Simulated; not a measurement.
CaAl2Ge2

```
CELL_PARAMETERS angstrom
4.16148 0.00000 0.00000
-2.08074 3.60395 0.00000
0.00000 0.00000 6.61736
ATOMIC_POSITIONS crystal
Al 0.33333 0.66667 0.64150
Al 0.66667 0.33333 0.35850
Ca 0.00000 0.00000 0.00000
Ge 0.33333 0.66667 0.25137
Ge 0.66667 0.33333 0.74863
```

Space group P-3m1; built by placing these elements on a known structure type; computed pressure about 5 GPa in this cell.

Computed with DFT, PAW plane waves, r2SCAN.

Predict the electron localisation function between the atoms.

Al–Ge (2.51 Å): the ELF peaks at about 0.85 between the atoms.
Al–Ge (2.58 Å): the ELF peaks at about 0.80 between the atoms.

What Bader charges does the calculation give?

Electrons move from Al and Ca towards Ge. Bader charges: Al +1.83, Ca +1.35 and Ge −2.50 e.

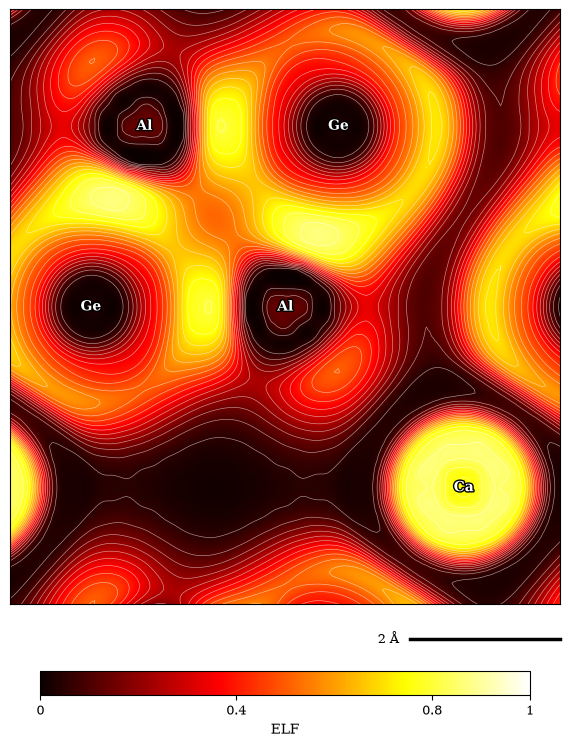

Computed electron localisation function on the (110) plane of the conventional cell. 

Core electrons are frozen (PAW), and the valence fields are smoothed inside the atomic spheres.

The run behind this (5 atoms in its input) took 85 s of wall time on one thread (processor not recorded). The program was a development build.
